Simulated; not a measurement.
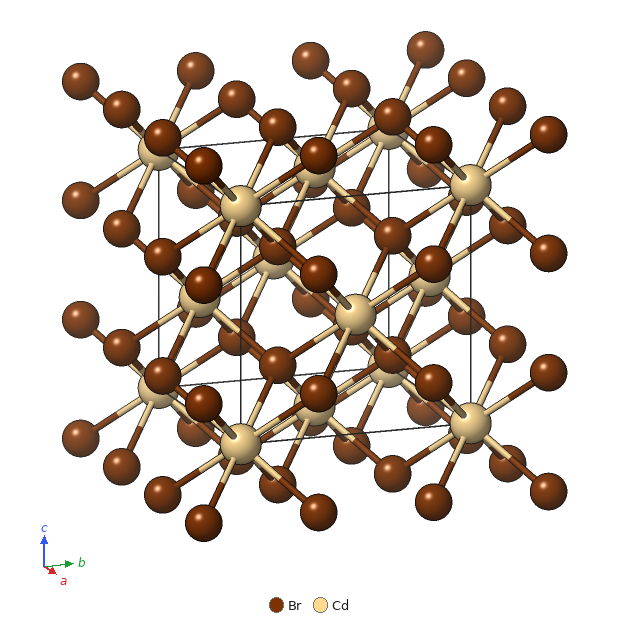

An orthographic ball-and-stick view of the structure, slightly off an axis. One drawn cell (a repeat of the simulation cell) is framed, with atoms on its boundary repeated. Bonds that leave the box are completed with the atoms at their other ends.

CdBr2, a = 6.941 Å, b = 6.941 Å, c = 6.941 Å, α = 90.00°, β = 90.00°, γ = 91.03°. Strictly the space group is Immm (No. 71, within 0.01 Å). It is a distorted form of a face-centred cubic structure, space group Fm-3m (No. 225) within 0.25 Å: fluorite (CaF₂ type). The initial geometry was a structure type filled with these elements by a generator (whether the compound takes this form wasn't checked). The cell was then strained or its atoms displaced on purpose. The program was used for an electronic-structure calculation on it.

This one geometry was computed with an electronic-structure code (DFT, plane waves, PAW) at three levels of theory: r2SCAN, PBE and HSE06. It was relaxed with r2SCAN and then strained.

How does the band gap change with the level of theory?

PBE: a gap of 0.32 eV, indirect; r2SCAN: a gap of 0.93 eV, indirect; HSE06: a gap of 1.41 eV, indirect.

Collect the results in a table.

| level | cutoff (eV) | k-mesh of the run's cell | gap (eV) | pressure (GPa) |
| --- | --- | --- | --- | --- |
| r2SCAN | 500 | 6×6×6 | 0.93 | 0.0 |
| PBE | 420 | 6×6×6 | 0.32 | 1.2 |
| HSE06 | 420 | 4×4×4 | 1.41 | 0.1 |

Gaps are taken on the k-mesh, the band path or extra points of each run.

Wall times with 3 atoms in the input: PBE single point, 1.3 s; r2SCAN single point, 2.6 s; HSE06 single point, 26 s. They ran on 4 threads (processor not recorded). Launch command: `dft run input.yaml --threads 4 --pin off --max-ram 3686MiB --backend cpu --events-out ev --progress --plain --runs-dir out`. Each time covers all that its run computed. The program was a development build.
